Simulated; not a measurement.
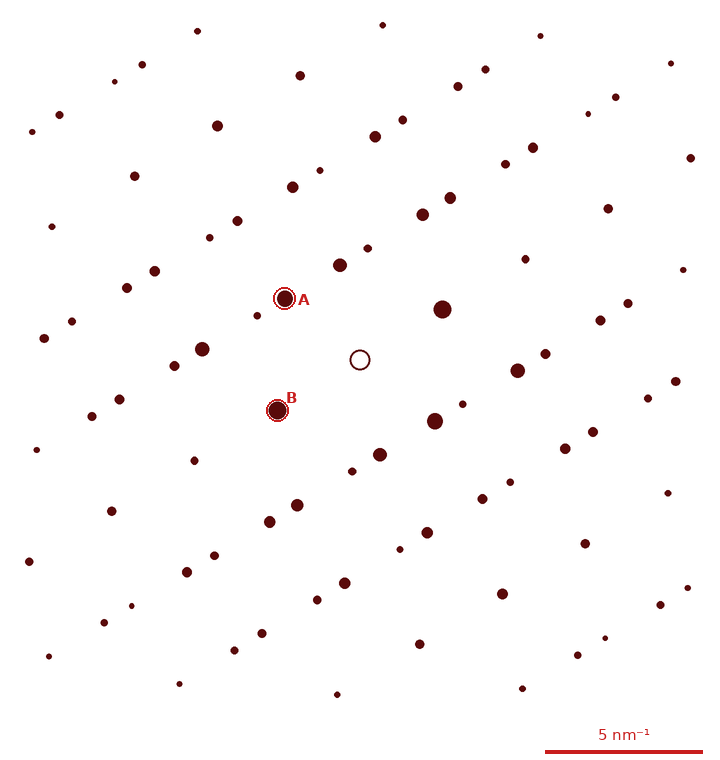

Simulated selected-area electron diffraction pattern (100 kV, kinematic approximation, thin crystal, B = 1 Å² for all atoms). Two individuals of a reflection twin are superposed (a geometric construction: whether this twin forms is not tested; the second individual is smaller and so fainter). Crystal: SiGe, space group F-43m (No. 216), a = 5.60 Å, zone axis [110]. Structure: the geometry relaxed with DFT PBE, scalar-relativistic, plane waves, PAW; the starting structure was generated, so it need not be a known form of this composition.

In the first individual spot A is -1 1 -1 and spot B is -1 1 1.

### Find the twin plane.

(1-1-1). The spot positions of the combined pattern are mirror-symmetric about the row through 1 -1 -1 (d = 3.233 Å), which both individuals share, while a single individual has only symmetry 2mm without that mirror line. Friedel's law adds the mirror line at right angles, so a twin on (1-12) would give the same picture; the more widely spaced plane was used.

### Which other reflections coincide?

Off the common row, 2 -2 4, 1 -1 5, 3 -3 3 and their kin fall on spots of the second individual; about 35 % of the first individual's visible spots are shared.

Time and hardware: a run of the PBE cell relaxation behind this (6 atoms in its input) took 2.4 min on one thread of Arm Neoverse V1, with a peak memory of 0.5 GiB. Launch command: `dft run input.yaml --threads 1 --pin off --max-ram 2560MiB --backend cpu --events-out ev --progress --plain --runs-dir out`. The host was shared, so the time is rough. The program was a development build.
